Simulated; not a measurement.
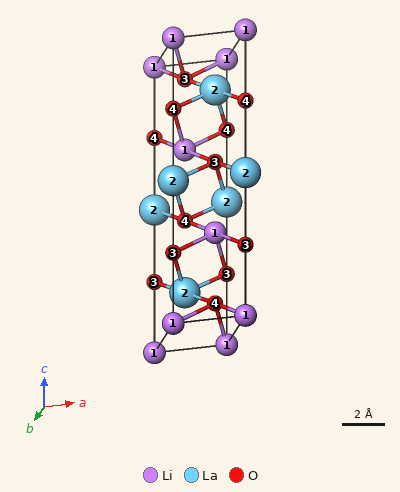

**Figure 1.** The structure as given in the input (ball-and-stick view of the cell 3 times as large as that of the calculation, set on its symmetry axes, seen at an oblique angle; atoms are numbered from 1 in the order of the input). An atom can appear more than once, as a periodic image. Near neighbours in the periodic cell (some may lie outside the picture): Li has 6 O at 2.46 Å; La has 6 O at 2.43 Å; O has 3 La at 2.43 Å and 3 Li at 2.46 Å.

Run report: LiLaO2, band-structure calculation

System: LiLaO2 (R-3m, 4 atoms in the cell).
Method: DFT, r2SCAN, plane waves, PAW, no spin polarisation.

The structure was built on a prototype by a generator; it need not be a known phase. The geometry comes from this level: r2SCAN. Figures and captions count atoms from 1; the log counts them from 0 in places.

**The program's output**
```
basis.fft_grid_basis auto: the FFT boxes are laid along the combinations [[1, 0, -1], [0, 1, -1], [0, 0, 1]] of the cell's own vectors, 3.631, 3.631 and 5.458 Å long. The dense box has 27×27×40 points. Along the cell's own vectors, as sized, it would have 40×40×40, 2.19 times as many. Of the 12 symmetry operations that the crystal satisfies within crystal.symmetry.tolerance (time reversal apart; of a slab, those that keep its plane) the dense box along the cell's own vectors carries 12, and the one as laid loses 8 of those. basis.fft_grid_basis: typed keeps the cell's own vectors: state it where this run's energies or levels are differenced outside the engine with another run's, or held beside a run that keeps those vectors.
scf.n_extra_bands = 5 over 13 filled bands (N_el = 26.0): the run solves 18 bands
Engine: dft, aarch64-unknown-linux-gnu
Pseudopotentials: kind: paw
Pseudopotential: Li, paw, valence charge 3, recommended cutoff 500 eV (meta_gga), Li.paw
Pseudopotential: La, paw, valence charge 11, recommended cutoff 500 eV (meta_gga), La.paw
Pseudopotential: O, paw, valence charge 6, recommended cutoff 500 eV (meta_gga), O.paw
Functional definition: r2SCAN
  parameter k0 = 0.174
  parameter k1 = 0.065
  parameter a1 = 4.9479
  exchange = r2scan_x(k0 = k0, k1 = k1, a1 = a1)
  correlation = r2scan_c
Crystal: 4 atoms, lattice volume = 57.533 Å³
Basis set: ecut = 500 eV, 1453 PW (Γ), FFT grids on a1−a3, a2−a3, a3, exchange–correlation on 108×108×160 points (64 copies of the dense FFT grid, shifted against one another)
Bands: 18, of which v1, the nominal top of the filled ones, is band 13 counted from 1 (12 counted from 0)
Symmetry: 12 space group operations
Space group: R-3m (ITA 166), of the structure as read, at distance tolerance 3.9e-5 Å
k-points: 65 of 512
Non-local potential: Li, projectors of the file, l = 0: 3, l = 1: 2, l = 2: 1
Non-local potential: La, projectors of the file, l = 0: 3, l = 1: 2, l = 2: 2, l = 3: 3
Non-local potential: O, projectors of the file, l = 0: 2, l = 1: 2, l = 2: 1
PAW form: soft (Blöchl's): semilocal exchange-correlation on the pseudo side does not see the compensation charge
PAW frozen core: La, regenerated for the run's functional (the file was generated under x = pbe(κ = 0.804, μ = 0.2195149727645171), c = pbe(β = 0.06672455060314922))
PAW frozen core: O, regenerated for the run's functional (the file was generated under x = pbe(κ = 0.804, μ = 0.2195149727645171), c = pbe(β = 0.06672455060314922))
PAW one-centre angular grid: Li, 302 points (default); XC on 327 of its mesh's 2665 points in the sphere
PAW one-centre angular grid: La, 974 points (default); XC on 160 Gauss nodes
PAW one-centre angular grid: O, 302 points (default); XC on 160 Gauss nodes
Initial density: superposition of atomic densities (neutral atoms: chi_scale 0, normalization atom), corrected by the library's trained network
Initial wavefunctions: pseudopotential atomic-orbital guess
Functional: x = r2scan, c = r2scan; τ floored in thin density (d = 2e-4 eV/Å³)
SCF iter   1: F=—  HF=-7612.965729 eV  |F-HF|=—  |Δ(HF+E_count)|=         —  Δρ=1.29e-2  dr2=1.43e-1  dr2_τ=1.16e-1  ethr=1.77e-3  ⟨swp⟩=4.2  Hψ=4915  notcnv=0  defer=106
preconditioner: auto → none  [insulator: Δε(μ)=4.687 eV  Ē_g=13.634 eV  n_scr=14 (ndim 8)  ℏωp=23.0 eV  f_vac=0.000  ε∞_Penn≈3.8]
SCF iter   2: F=—  HF=-7613.080142 eV  |F-HF|=—  |Δ(HF+E_count)|=   1.14e-1  Δρ=1.31e-2  dr2=7.67e-2  dr2_τ=1.40e-2  ethr=5.50e-4  ⟨swp⟩=3.0  Hψ=2810  notcnv=0  defer=166
SCF iter   3: F=—  HF=-7613.063746 eV  |F-HF|=—  |Δ(HF+E_count)|=   1.64e-2  Δρ=2.74e-3  dr2=3.23e-3  dr2_τ=2.61e-4  ethr=2.95e-4  ⟨swp⟩=3.0  Hψ=1862  notcnv=0  defer=141
SCF iter   4: F=—  HF=-7613.063590 eV  |F-HF|=—  |Δ(HF+E_count)|=   1.56e-4  Δρ=1.01e-3  dr2=2.39e-4  dr2_τ=4.93e-5  ethr=1.24e-5  ⟨swp⟩=3.2  Hψ=2064  notcnv=0  defer=186
SCF iter   5: F=—  HF=-7613.063594 eV  |F-HF|=—  |Δ(HF+E_count)|=   4.17e-6  Δρ=1.49e-4  dr2=4.14e-6  dr2_τ=6.22e-7  ethr=9.18e-7  ⟨swp⟩=2.0  Hψ=1813  notcnv=0  defer=178
SCF iter   6: F=—  HF=-7613.063596 eV  |F-HF|=—  |Δ(HF+E_count)|=   1.92e-6  Δρ=2.85e-5  dr2=2.98e-7  dr2_τ=2.23e-8  ethr=1.59e-8  ⟨swp⟩=2.1  Hψ=1939  notcnv=0  defer=87
SCF iter   7: F=-7613.063597 eV  HF=-7613.063597 eV  |F-HF|=2.25e-8  |Δ(HF+E_count)|=   2.76e-7  Δρ=5.53e-6  dr2=2.91e-8  dr2_τ=1.31e-9  ethr=3.85e-10  ⟨swp⟩=9.5  Hψ=6294  notcnv=0
SCF 1 converged in 7 iterations: F = -7613.063597 eV  dr2 = 2.91e-8
  greatest PAW one-centre occupation: 0.999 electrons in one spin orbital (limit 2), on the Li atom at site 0 (counted from 0), in its partial waves of l = 0
NSCF: frozen V_eff on 11 k-points
SCF converged after 7 iterations
Free energy (F): -7613.063597 eV
Harris-Foulkes:  -7613.063597 eV  (|F-HF|=2.25e-8)
Internal energy: -7613.063597 eV  (E = F + TS)
E sigma→0 (E₀):  -7613.063597 eV
Fermi energy:    7.141791 eV
--- Per-component energies (eV) ---
  E_band       = -132.763143
  E_kinetic    = 567.914004
  E_local      = -1146.870377  (includes V_loc(G=0)·N_el)
  E_nonlocal   = 156.485688
  E_hartree    = 405.005334
  E_xc         = -291.897855
  E_vxc        = -390.913902  (∫ρ·V_xc dr)
  E_paw        = -5779.595976  (= ΣΔE_a)
  E_vpaw       = -152.794706  (= ΣTr[D̂ρ^β])
  E_aug_tail   = 0.001985  (compensation charges beyond the density's cutoff)
  E_vtau       = 23.401485  (kinetic-family band-sum trace: ∫τ·v_τ [+ j·A + Jᵃ·Aᵃ] dr)
  E_ewald      = -1524.111030
  E_core_change = 0.004631  (= ΣΔE_core)
  E_smearing   = -0.000000  (= −TS)
  E_closure    = -0.000000  (closes the sum)
  Σ components = -7613.063597   (vs F -7613.063597, Δ=0.00e0)
--- Forces (eV/Å), atoms counted from 1 ---
  atom   1  Li     0.00000000    -0.00000000     0.00000000
  atom   2  La    -0.00000000    -0.00000000     0.00000000
  atom   3  O     -0.00000000    -0.00000000    -0.00156237
  atom   4  O      0.00000000     0.00000000     0.00156237
  max |Σ_I F_I| component: 4.63e-18 eV/Å
--- Stress (GPa, compression-positive) ---
        0.012004       0.000000      -0.000000
        0.000000       0.012004      -0.000000
       -0.000000      -0.000000      -0.028323
  P = ⅓ Tr σ = -0.0014 GPa (-0.014 kbar)
--- Band table (eV; the first three rows and the last of 65) ---
  k-point 0: bands = ["-38.7621", "-23.5413", "-10.4385", "-9.3692", "-6.1671", "-6.1671", "-5.2497", "4.2556", "4.8571", "4.8571", "6.4378", "6.4378", "6.5889", "12.3401", "12.5096", "13.2385", "13.2385", "13.4609"]
  k-point 1: bands = ["-38.7619", "-23.5000", "-10.3536", "-9.6378", "-6.2366", "-6.0573", "-5.4264", "4.4579", "4.9446", "5.0315", "6.1668", "6.4346", "6.5861", "12.2129", "12.8055", "13.1228", "13.1621", "13.3368"]
  k-point 2: bands = ["-38.7614", "-23.3975", "-10.3100", "-10.0177", "-6.3979", "-6.2016", "-5.5123", "4.6977", "5.0574", "5.5239", "5.8009", "6.4941", "6.5307", "11.9075", "12.9912", "13.0474", "13.2974", "13.3188"]
  k-point 64: bands = ["-38.7621", "-23.5390", "-10.6258", "-9.1935", "-6.1706", "-6.1706", "-5.2050", "4.9582", "4.9582", "5.2557", "5.4416", "6.3466", "6.3466", "12.5009", "13.1927", "13.2351", "13.2351", "13.4988"]
```

**File bands.tsv**
```
# k_distance	band_0	band_1	band_2	band_3	band_4	band_5	band_6	band_7	band_8	band_9	band_10	band_11	band_12	band_13	band_14	band_15	band_16	band_17
# fermi_ev = 7.141791
# lock_threshold_ev = 1e-6
# [0, 0, 0] at k_distance = 0.000000
# [0.5, 0.5, 0.5] at k_distance = 0.623477
# [0.8044845013, 0.1955154987, 0.5] at k_distance = 1.677244
# [0.5, -0.1955154987, 0.1955154987] at k_distance = 2.127434
# [0.5, 0, 0] at k_distance = 2.804079
# [0.3477577494, -0.3477577494, 0] at k_distance = 3.442186
# [0.6522422506, 0, 0.3477577494] at k_distance = 3.866735
# [0.5, 0, 0.5] at k_distance = 4.393619
# [0, 0, 0.5] at k_distance = 5.414061
# [0, 0.5, 0.5] at k_distance = 6.434503
# [0.25, -0.375, -0.375] at k_distance = 8.767238
# levels_relative_to = fermi_ev
# free_energy_ev = -7613.063597
# largest_residual_norms_ev = 1.740e-3 1.460e-3 1.374e-3 1.767e-3 1.504e-3 1.685e-3 1.499e-3 1.151e-3 1.174e-3 9.949e-4 9.294e-4 1.092e-3 1.044e-3 1.872e-3 3.568e-3 1.814e-3 2.802e-3 1.718e-3
0.000000	-45.903918	-30.683140	-17.580276	-16.510942	-13.308904	-13.308904	-12.391461	-2.886160	-2.284716	-2.284716	-0.703959	-0.703959	-0.552862	5.198269	5.367794	6.096701	6.096701	6.319107
0.623477	-45.903892	-30.680761	-17.767606	-16.335254	-13.312419	-13.312419	-12.346826	-2.183633	-2.183633	-1.886042	-1.700181	-0.795155	-0.795155	5.359149	6.050867	6.093267	6.093267	6.357039
1.677244	-45.902208	-30.352841	-17.716842	-17.468634	-13.980674	-13.201806	-13.008690	-1.872600	-1.855731	-1.711910	-1.332657	-0.453608	-0.242193	5.180794	5.207983	5.618628	6.032927	6.064529
2.127434	-45.902208	-30.352841	-17.716842	-17.468634	-13.980674	-13.201806	-13.008690	-1.872600	-1.855731	-1.711910	-1.332657	-0.453608	-0.242193	5.180794	5.207983	5.618628	6.032927	6.064529
2.804079	-45.902380	-30.387523	-18.113696	-16.751307	-14.089172	-13.753813	-12.378829	-2.372338	-2.122611	-2.066269	-1.169724	-0.275280	0.000000	4.903921	5.750436	5.817026	5.968120	6.119897
3.442186	-45.902192	-30.349639	-17.679375	-17.517699	-13.961885	-13.192949	-13.050609	-1.925050	-1.813855	-1.738834	-1.036010	-0.732404	-0.231120	5.148126	5.358264	5.523434	6.036814	6.066898
3.866735	-45.902192	-30.349639	-17.679375	-17.517699	-13.961885	-13.192949	-13.050609	-1.925050	-1.813855	-1.738834	-1.036010	-0.732404	-0.231120	5.148126	5.358264	5.523434	6.036814	6.066898
4.393619	-45.902377	-30.386445	-18.162142	-16.687526	-14.138212	-13.761509	-12.354068	-2.838206	-1.756338	-0.994722	-0.928253	-0.653577	-0.591292	4.485012	5.700682	5.780569	5.916480	6.140454
5.414061	-45.902380	-30.387523	-18.113696	-16.751307	-14.089172	-13.753813	-12.378829	-2.372338	-2.122611	-2.066269	-1.169724	-0.275280	0.000000	4.903921	5.750435	5.817026	5.968120	6.119897
6.434503	-45.902377	-30.386445	-18.162142	-16.687526	-14.138212	-13.761509	-12.354068	-2.838206	-1.756338	-0.994722	-0.928253	-0.653577	-0.591292	4.485012	5.700682	5.780569	5.916480	6.140454
8.767238	-45.902598	-30.431531	-17.940751	-16.924358	-13.822753	-13.698279	-12.414505	-2.631994	-1.874114	-1.807149	-0.724422	-0.694527	-0.223429	4.614185	5.608085	5.815461	5.928292	6.140752
```

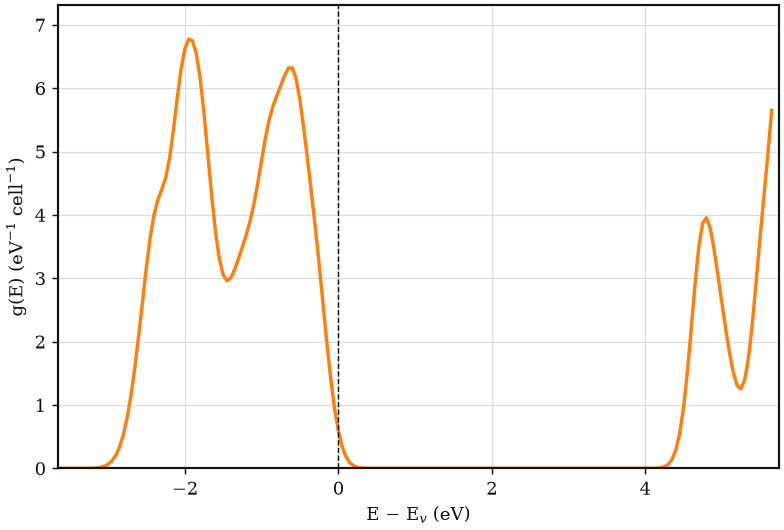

**Figure 2.** Density of states (the curve is built from the levels of the k mesh with Gaussians 0.3 eV wide, which also blur the band edges), with energies from the valence-band top. There is a gap of 4.49 eV on the k-point mesh. Small ripples come from the finite k-point mesh.

This output came from the following input.

**Input file**
```yaml
crystal:
  lattice:
    - [1.8155160969, 1.0481887073, 5.0388302671]
    - [-1.8155160969, 1.0481887073, 5.0388302671]
    - [0.0, -2.0963774145, 5.0388302671]
  atoms:
    - { symbol: Li, position: [1.0, 0.0, 0.0] }
    - { symbol: La, position: [0.5, 0.5, 0.5] }
    - { symbol: O, position: [0.247638685, 0.247638685, 0.247638685] }
    - { symbol: O, position: [0.752361315, 0.752361315, 0.752361315] }
kpoints:
  mp_grid: { grid: [8, 8, 8] }
  band_path:
    path:
      - [0.0, 0.0, 0.0]
      - [0.5, 0.5, 0.5]
      - [0.8044845013, 0.1955154987, 0.5]
      - [0.5, -0.1955154987, 0.1955154987]
      - [0.5, 0.0, 0.0]
      - [0.3477577494, -0.3477577494, 0.0]
      - [0.6522422506, 0.0, 0.3477577494]
      - [0.5, 0.0, 0.5]
      - [0.0, 0.0, 0.5]
      - [0.0, 0.5, 0.5]
      - [0.25, -0.375, -0.375]
    npoints: 1
hamiltonian:
  xc: r2scan
scf:
  occupations: { method: fixed }
  n_extra_bands: 5
output:
  forces: true
  stress: true
  eigenvalues: true
```

Command:
```bash
dft run input.yaml --threads 2 --pin off --max-ram 2211MiB --backend cpu --events-out ev --progress --plain --runs-dir out
```

**Key numbers**

| quantity | value |
| --- | --- |
| outcome | converged |
| space group (tolerance 0.01 Å) | R-3m (166) |
| electrons treated | 26 |
| free energy | −7613.0636 eV |
| Fermi energy | 7.142 eV |
| gap on the k-point mesh | 4.49 eV |
| pressure | 0.00 GPa |
| largest force (length of the vector) | 0.002 eV/Å |
| hardware | 2 threads of Arm Neoverse V1, 24 GiB of memory available, shared host |
| wall time | 7.4 s (CPU time 14 s) |
| peak memory | 0.51 GiB |
